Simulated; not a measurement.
## Gd: band-structure calculation (part 2 of 2)

Continued. System: Gd (slab, 4 atoms in the cell). Method: DFT PBE+U, scalar-relativistic, plane waves, PAW, Ueff = 6 eV on Gd f, spin-polarised; cutoff 420 eV, 9×9×1 k-mesh, Gaussian smearing of 0.1 eV, collinear spins. It belongs to a series of runs on one base structure; here: bands of the relaxed slab.

Geometry of the input (Å; fractional positions):
```
3.6516  0.0000  0.0000
-1.8258  3.1624  0.0000
0.0000  0.0000  23.7793
Gd 0.3333  0.6667  0.3195
Gd 0.6667  0.3333  0.4373
Gd 0.3333  0.6667  0.5627
Gd 0.6667  0.3333  0.6805
```

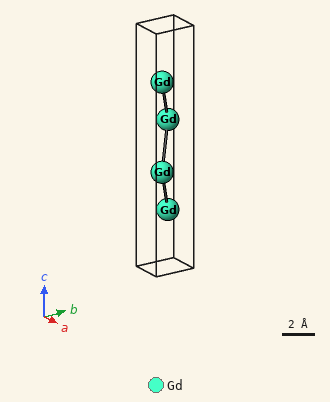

*The structure as given in the input (ball-and-stick view of the cell of the calculation, with the vacuum cut short, seen slightly off an axis).*

### The program's output, continued
```
SCF iter   1: F=—  HF=-37327.308084 eV  |F-HF|=—  |Δ(HF+E_count)|=         —  Δρ=1.01e-6 (↑1.01e-6 ↓9.40e-7)  dr2=8.48e-9  dr2_m=5.83e-11  M=31.768 μB ∫|m|=31.770 μB  β_m=1.20  ethr=1.80e-8  p=0.000 e·Å  D=2.17e-7 V/Å  ΔV_dip=-0.00 eV  dr2_dipole=7.98e-11  V_vac-E_F(+/−)=3.51/3.51 eV  ⟨swp⟩=5.5  Hψ=12963  notcnv=0
efield: sawtooth ramp at fractional position 0.9800 (handed on by an earlier solve), width 0.0400; the density the first Hamiltonian is built on has a dipole p = 0.000 e·Å; the dipole correction subtracts the counter field D = 2.17e-7 V/Å, which shifts the + side's vacuum level by -0.00 eV against the − side's; the planar-averaged density in the ramp window peaks in size at 3.8e-6 e/Å³
preconditioner: auto → none  [metal: Δε(μ)=0.004 eV  Ē_g=15.252 eV  σ=0.100 eV  W_gap=0.02  n_scr=58 (ndim 8)  ℏωp=17.9 eV  f_vac=0.456  D(μ)=7.17/eV (n_scr^D=58)]
SCF iter   2: F=—  HF=-37327.308084 eV  |F-HF|=—  |Δ(HF+E_count)|=   2.84e-7  Δρ=1.36e-6 (↑1.36e-6 ↓8.91e-7)  dr2=3.47e-7  dr2_m=3.75e-10  M=31.768 μB ∫|m|=31.770 μB  β_m=1.20  ethr=1.18e-11  p=-0.000 e·Å  D=-2.86e-6 V/Å  ΔV_dip=0.00 eV  dr2_dipole=1.66e-7  V_vac-E_F(+/−)=3.51/3.51 eV  ⟨swp⟩=16.1  Hψ=11105  notcnv=0  κ⁻¹=1.0e0(r=1)
SCF iter   3: F=—  HF=-37327.308084 eV  |F-HF|=—  |Δ(HF+E_count)|=  2.55e-10  Δρ=1.38e-6 (↑1.38e-6 ↓8.68e-7)  dr2=4.39e-7  dr2_m=4.31e-10  M=31.768 μB ∫|m|=31.770 μB  β_m=1.20  ethr=1.18e-11  p=0.000 e·Å  D=4.44e-6 V/Å  ΔV_dip=-0.00 eV  dr2_dipole=3.13e-7  V_vac-E_F(+/−)=3.51/3.51 eV  ⟨swp⟩=1.2  Hψ=1688  notcnv=0  κ⁻¹=3.4e-2(r=2)
SCF iter   4: F=-37327.308084 eV  HF=-37327.308084 eV  |F-HF|=8.69e-9  |Δ(HF+E_count)|=   4.61e-9  Δρ=7.80e-7 (↑7.80e-7 ↓7.49e-7)  dr2=8.27e-9  dr2_m=1.59e-11  M=31.768 μB ∫|m|=31.770 μB  ethr=1.18e-11  p=-0.000 e·Å  D=-4.02e-8 V/Å  ΔV_dip=0.00 eV  dr2_dipole=8.58e-10  V_vac-E_F(+/−)=3.51/3.51 eV  ⟨swp⟩=6.5  Hψ=7245  notcnv=0
SCF 1 converged in 4 iterations: F = -37327.308084 eV  dr2 = 8.27e-9
  greatest PAW one-centre occupation: 0.999 electrons in one spin orbital (limit 2), on the Gd atom at site 3 (counted from 0), in its partial waves of l = 0
NSCF: frozen V_eff on 37 k-points
efield: sawtooth ramp at fractional position 0.9800 (kept from the solve that this one continues, or follows in the run), width 0.0400; the density the first Hamiltonian is built on has a dipole p = -0.000 e·Å; the dipole correction subtracts the counter field D = -4.02e-8 V/Å, which shifts the + side's vacuum level by +0.00 eV against the − side's; the planar-averaged density in the ramp window peaks in size at 3.8e-6 e/Å³
WARN: The output density's exchange-correlation potential varies sharply where the density is thin. Do not read a vacuum level from v_tot or v_xc, or from such a field of the output density. On a cell that repeats whose density bears no net charge and no dipole along the vacuum's axis use v_es (v_loc + v_h of the components); under efield.dipole_correction with no amplitude use v_es + v_field, which holds any external_charges[].barrier, or the levels of the report's work_function block, which leave it out; under a non-zero efield.amplitude the vacuum is tilted and has no level; on a cell that repeats and bears such a dipole with no correction it is tilted too, and efield.dipole_correction with no amplitude gives each side of its ramp a level where efield: is served; in a cell that repeats whose density bears a net charge (total_charge, or a fill off its count) it is curved and has none; of a slab under crystal.periodic whose density bears no net charge use v_es, which has a level on each side, short of where the two are joined; of another it falls or rises all the way out and has none; of a slab beside external_charges read slab_vacuum_level instead, which it has where they leave it neutral. The grid or the basis barely resolves most such structure, and the values can differ between equally converged runs; as a rule a tighter scf.convergence.dr2_threshold does not remove it. Where the density itself ripples (under the LDA too) a higher basis.ecutwfc lessens it. The files hold the spikes' plane waves up to the density's cutoff. Files: v_tot_of_output_density and the like, and their columns of v_z.tsv (output.write_potential); v_xc_of_output_density and the like, and their columns of v_comp_z.tsv (output.write_potential_components). Measured: with its Gaussian average of σ = 0.25 Å subtracted twice, the exchange-correlation potential is over 0.1 eV at 6591 of the grid points where the equally averaged density (valence and model cores) is under 1e-3 e/Å³, and 3.86 eV at the most among them, at an averaged density of 4.8e-7 e/Å³. The input density's (outcome.potential() and, of a run that writes arrays, v_tot and v_xc) is over 0.1 eV, so measured, at 7526 points of its own thin density, 3.25 eV at the most. See output.write_potential in the manual, Limitations
this state was not tested for a lower state beside it, because the mixer in use, unlike msr1, does not test its closes by its own steps (another_mixer; see scf.mixing.algorithm and scf.lower_state_search)
SCF converged after 4 iterations
Magnetization: 31.7682 μB (51.8841 up, 20.1159 down)
Absolute magnetization: 31.7699 μB (∫|ρ↑−ρ↓|, with the PAW one-centre terms)
Spin contamination: 0.0352 ħ² per cell (⟨S²⟩ above its minimum at these occupations)
Per-site moments (μB) at R_I (Å): [(7.57656384598842, 1.4464184745845317), (7.443792021550692, 1.4464184745845317), (7.443790565554816, 1.446416254860201), (7.576560331395605, 1.446416254860201)]
Free energy (F): -37327.308084 eV
Harris-Foulkes:  -37327.308084 eV  (|F-HF|=8.69e-9)
Internal energy: -37327.272235 eV  (E = F + TS)
E sigma→0 (E₀):  -37327.290159 eV
Entropy (-TS):   -0.035849 eV (-8.962 meV/atom)
Fermi energy:    4.293446 eV
Dipole field:    D = 0.000034 V/Å  (p = 0.000051 e·Å, saw-weighted, corrected)
Work function:   Φ+ = 3.5102 eV   Φ− = 3.5111 eV
Levels:          The Fermi level and band energies are counted from a zero that moves with the ramp; work functions are not
--- Per-component energies (eV) ---
  E_band       = -822.812931
  E_kinetic    = 1614.886875
  E_local      = -53369.541814  (includes V_loc(G=0)·N_el)
  E_nonlocal   = 1141.584438
  E_hartree    = 25645.774280
  E_xc         = -933.464275
  E_vxc        = -1011.964952  (∫ρ·V_xc dr)
  E_hubbard    = 0.086656  (on-site DFT+U / exact-exchange correction)
  E_vhub       = -83.842321  (the Hubbard potential's part of the band-sum identity)
  E_paw        = -25789.813123  (= ΣΔE_a)
  E_vpaw       = -405.474026  (= ΣTr[D̂ρ^β])
  E_aug_tail   = 0.000001  (compensation charges beyond the density's cutoff)
  E_efield     = 0.000000  (sawtooth field / dipole correction)
  E_vefield    = 0.000000  (∫n·V_field dr)
  E_ewald      = 14363.214728
  E_smearing   = -0.035849  (= −TS)
  E_closure    = 0.000000  (closes the sum)
  Σ components = -37327.308084   (vs F -37327.308084, Δ=0.00e0)
--- Forces (eV/Å), atoms counted from 1 ---
  atom   1  Gd    -0.00000000     0.00000000    -0.00458898
  atom   2  Gd     0.00000000    -0.00000000     0.00269667
  atom   3  Gd     0.00000000     0.00000000    -0.00272220
  atom   4  Gd     0.00000000    -0.00000000     0.00460541
  max |Σ_I F_I| component: 9.11e-6 eV/Å
--- Band table (eV; the first three rows and the last of 24) ---
  k-point 0 ↑: bands = ["-41.6646", "-41.6645", "-41.3249", "-41.2995", "-19.2386", "-19.1977", "-18.7544", "-18.7495", "-18.7495", "-18.7491", "-18.7491", "-18.4953", "-18.4469", "-18.4469", "-18.4068", "-18.4068", "-4.4170", "-4.4168", "-4.3968", "-4.3968", "-4.3704", "-4.3704", "-4.3703", "-4.3703", "-4.3560", "-4.3560", "-4.3558", "-4.3558", "-4.2701", "-4.2701", "-4.0873", "-4.0873", "-4.0618", "-4.0361", "-4.0361", "-4.0343", "-4.0343", "-4.0284", "-3.9964", "-3.9964", "-3.9792", "-3.9792", "-3.9494", "-3.9475", "-0.6395", "0.0387", "0.9628", "1.5158", "4.0401", "4.1745", "4.7965", "4.9643", "5.2296", "5.2296", "5.3016", "5.3016", "5.3864", "5.3864", "5.4203", "5.7295", "5.7295", "6.8544", "6.8544", "7.3663", "7.4665", "7.4665", "7.8010", "8.2831", "8.2831", "8.6266"]
  k-point 1 ↑: bands = ["-41.6606", "-41.6605", "-41.3204", "-41.2964", "-19.2224", "-19.1884", "-18.8276", "-18.8092", "-18.7630", "-18.7624", "-18.7308", "-18.5171", "-18.4773", "-18.4611", "-18.4558", "-18.4169", "-4.4115", "-4.4114", "-4.3878", "-4.3878", "-4.3714", "-4.3713", "-4.3665", "-4.3664", "-4.3618", "-4.3616", "-4.3568", "-4.3567", "-4.2805", "-4.2805", "-4.0789", "-4.0772", "-4.0566", "-4.0386", "-4.0356", "-4.0326", "-4.0312", "-4.0235", "-4.0008", "-3.9969", "-3.9855", "-3.9805", "-3.9593", "-3.9577", "-0.3627", "0.3085", "1.2332", "1.7921", "3.9782", "4.1169", "4.5148", "4.8073", "4.9188", "4.9634", "5.2647", "5.4461", "5.5325", "5.5327", "5.6194", "5.6518", "5.9383", "6.5782", "6.7019", "7.2971", "7.3880", "7.6330", "7.9295", "8.2810", "8.5383", "8.7457"]
  k-point 2 ↑: bands = ["-41.6504", "-41.6503", "-41.3089", "-41.2887", "-19.1827", "-19.1673", "-18.9660", "-18.9518", "-18.7969", "-18.7960", "-18.7421", "-18.6324", "-18.5612", "-18.4962", "-18.4958", "-18.4432", "-4.4014", "-4.4014", "-4.3789", "-4.3786", "-4.3701", "-4.3700", "-4.3628", "-4.3627", "-4.3616", "-4.3616", "-4.3540", "-4.3539", "-4.3046", "-4.3045", "-4.0654", "-4.0536", "-4.0448", "-4.0399", "-4.0322", "-4.0289", "-4.0218", "-4.0167", "-4.0070", "-3.9995", "-3.9993", "-3.9910", "-3.9834", "-3.9705", "0.3775", "1.0011", "1.8844", "2.4318", "3.6465", "3.8065", "3.9868", "4.3395", "4.4171", "4.8224", "5.1507", "5.3153", "5.7540", "5.8919", "5.9290", "6.2823", "6.3059", "6.4814", "6.8681", "7.3878", "7.4543", "8.1110", "8.2807", "8.3002", "8.9221", "9.0645"]
  k-point 11 ↓: bands = ["-38.3363", "-38.3363", "-38.0399", "-38.0399", "-16.6590", "-16.6590", "-16.6311", "-16.6213", "-16.6041", "-16.6041", "-16.3830", "-16.3095", "-16.3095", "-16.2810", "-16.1064", "-16.1064", "3.8225", "4.0809", "4.2507", "4.2507", "4.2952", "4.8721", "4.8722", "5.5008", "5.5008", "5.5924", "5.6178", "5.7574", "5.7574", "6.7671", "6.8710", "6.8710", "6.8717", "6.9165", "6.9569", "6.9569", "7.0144", "7.0144", "7.0821", "7.0859", "7.0859", "7.0918", "7.0987", "7.1083", "7.1084", "7.2004", "7.2004", "7.2649", "7.2649", "7.3647", "7.3830", "7.4073", "7.4073", "7.4126", "7.4126", "7.4214", "7.4214", "7.7511", "8.2697", "8.6008", "8.6008", "9.2559", "10.0076", "10.0076", "10.4350", "10.4350", "10.9074", "10.9074", "11.4749", "11.7053"]
Occupation matrices written to [file]
--- Löwdin populations: 4 sites ---
  site symbol       q [e]    m [muB]
     0     Gd     17.9255     8.1042
     1     Gd     17.9742     7.7255
     2     Gd     17.9742     7.7255
     3     Gd     17.9255     8.1042
  spilling = 0.002786 (of n_electrons = 72.000000)
--- Occupation matrices: 4 shells (run DFT+U table (all-electron-ortho-atomic); ε = 8.93e-4) ---
  Gd0 f_4F: site group C3v (3m)
  Gd0 f_4F up     Tr n = 6.9974  λ = 0.999 1.000 1.000 1.000 1.000 1.000 1.000  [7× z3 0.14 E(0.57)]
  Gd0 f_4F dn     Tr n = 0.0040  λ = 0.000 0.000 0.000 0.000 0.001 0.001 0.001  [7× z3 0.14 E(0.57)]
  Gd1 f_4F: site group C3v (3m)
  Gd1 f_4F up     Tr n = 6.9967  λ = 0.999 0.999 0.999 1.000 1.000 1.000 1.000  [7× z3 0.14 E(0.57)]
  Gd1 f_4F dn     Tr n = 0.0046  λ = 0.000 0.000 0.001 0.001 0.001 0.001 0.001  [7× z3 0.14 E(0.57)]
  Gd2 f_4F: site group C3v (3m)
  Gd2 f_4F up     Tr n = 6.9967  λ = 0.999 0.999 0.999 1.000 1.000 1.000 1.000  [7× z3 0.14 E(0.57)]
  Gd2 f_4F dn     Tr n = 0.0046  λ = 0.000 0.000 0.001 0.001 0.001 0.001 0.001  [7× z3 0.14 E(0.57)]
  Gd3 f_4F: site group C3v (3m)
  Gd3 f_4F up     Tr n = 6.9974  λ = 0.999 1.000 1.000 1.000 1.000 1.000 1.000  [7× z3 0.14 E(0.57)]
  Gd3 f_4F dn     Tr n = 0.0040  λ = 0.000 0.000 0.000 0.000 0.001 0.001 0.001  [7× z3 0.14 E(0.57)]
  Tr n, λ and their labels are of the run-group-symmetrised matrices; stabiliser: 12 of 24 elements of G0×{1,Θ} (closed), max defect 8.9e-9 at τ = 1.9e-4
```

### File populations.tsv
```
# site	symbol	l	j	q_up	q_dn
# orbitals = lowdin
# n_electrons = 72.000000
# spilling = 0.002786
# projection_atom_Gd: [Kr 4d10] 4f7 5s2 5p6 5d1 6s2
0	Gd	0_5S	-	0.985795	0.986475
0	Gd	0_6S	-	0.498271	0.380094
0	Gd	1_5P	-	2.988000	2.973179
0	Gd	2_5D	-	1.544612	0.566283
0	Gd	3_4F	-	6.998190	0.004595
1	Gd	0_5S	-	0.981891	0.983188
1	Gd	0_6S	-	0.418177	0.378728
1	Gd	1_5P	-	2.988280	2.968007
1	Gd	2_5D	-	1.463741	0.789124
1	Gd	3_4F	-	6.997776	0.005306
2	Gd	0_5S	-	0.981891	0.983188
2	Gd	0_6S	-	0.418177	0.378728
2	Gd	1_5P	-	2.988280	2.968006
2	Gd	2_5D	-	1.463740	0.789123
2	Gd	3_4F	-	6.997776	0.005306
3	Gd	0_5S	-	0.985795	0.986475
3	Gd	0_6S	-	0.498270	0.380093
3	Gd	1_5P	-	2.988000	2.973179
3	Gd	2_5D	-	1.544607	0.566282
3	Gd	3_4F	-	6.998190	0.004595
```

### Key numbers

| quantity | value |
| --- | --- |
| outcome | converged |
| electrons treated | 72 |
| free energy | −37327.3081 eV |
| work function, top face | 3.51 eV |
| work function, bottom face | 3.51 eV |
| Fermi energy | 4.293 eV |
| gap on the k-point mesh | none (metallic) |
| net moment of the cell | 31.77 μB |
| integrated absolute moment | 31.77 μB |
| work function (upper face) | 3.51 eV |
| largest force (length of the vector) | 0.005 eV/Å |
| hardware | 2 threads of Intel Xeon (Emerald Rapids), 128 GiB of memory available, shared host |
| wall time | 55 s (CPU time 1.8 min) |
| peak memory | 1.5 GiB |

The electronic state found may not be the lowest one. Warnings of the run: no lower state was ruled out; the exchange-correlation potential is rough where the density is thin. DFT+U on an f shell has many self-consistent states, and spin–orbit coupling is left out here.
